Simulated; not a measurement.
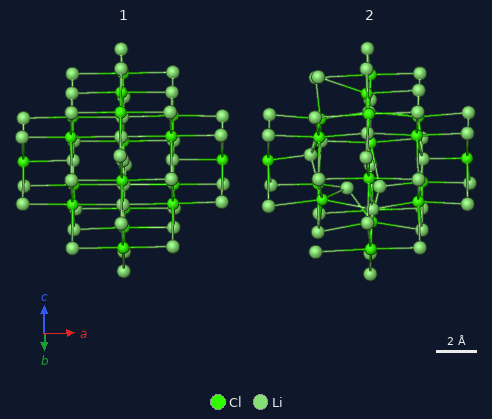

Two geometries of a defect cell of composition Cl₃₂Li₃₂, drawn at one scale. One is the start of a relaxation, the other its converged end. The picture is a ball-and-stick view of the atoms within 5.8 Å of the atom that moves most (axes of the cell of the calculation (origin shifted)), seen from a free direction.

Computed with DFT, PBEsol, PAW, plane waves. Set-up: plane-wave cutoff 420 eV; k-point mesh 1 × 1 × 1; mesh shifted by (0.25, 0.25, 0.25); no spin polarisation; atoms relaxed in a fixed cell; force threshold 0.03 eV/Å; at most 80 steps.

Which one is relaxed?

Answer. Structure 2 is the relaxed one. After 17 geometry steps the energy has fallen by 7.447 eV per cell of the calculation. Largest force component: 2.5 eV/Å at the start, 0.012 eV/Å at the end. A Li atom moves most: 1.86 Å along [−1 1 −1]. By element the largest moves are Li 1.86 Å, Cl 0.91 Å. The cell stays as it was. Some distances before and after: Li–Li 2.540 → 4.173 Å, Li–Li 2.498 → 4.068 Å, Cl–Li 3.594 → 2.146 Å, Cl–Li 3.615 → 2.175 Å. New near contacts form: Cl–Li (3.55 → 2.18 Å), Cl–Li (3.59 → 2.15 Å), Cl–Li (3.61 → 2.18 Å). Near contacts open: Cl–Li (2.51 → 3.29 Å). Among the angles between lasting bonds that change: Cl–Li–Cl 178.6° → 143.0°, Li–Cl–Li 89.6° → 117.4°, Cl–Li–Cl 178.4° → 151.0°.

Timing: the PBEsol relaxation behind this (64 atoms in its input) needed 2.3 min on 7 threads of Arm Neoverse V2. The command was `dft run in.yaml --threads 7 --pin off --max-ram 13300MiB --runs-dir r --events-out ev --progress --plain`. The host was shared, so the time is rough. The program was a development build.
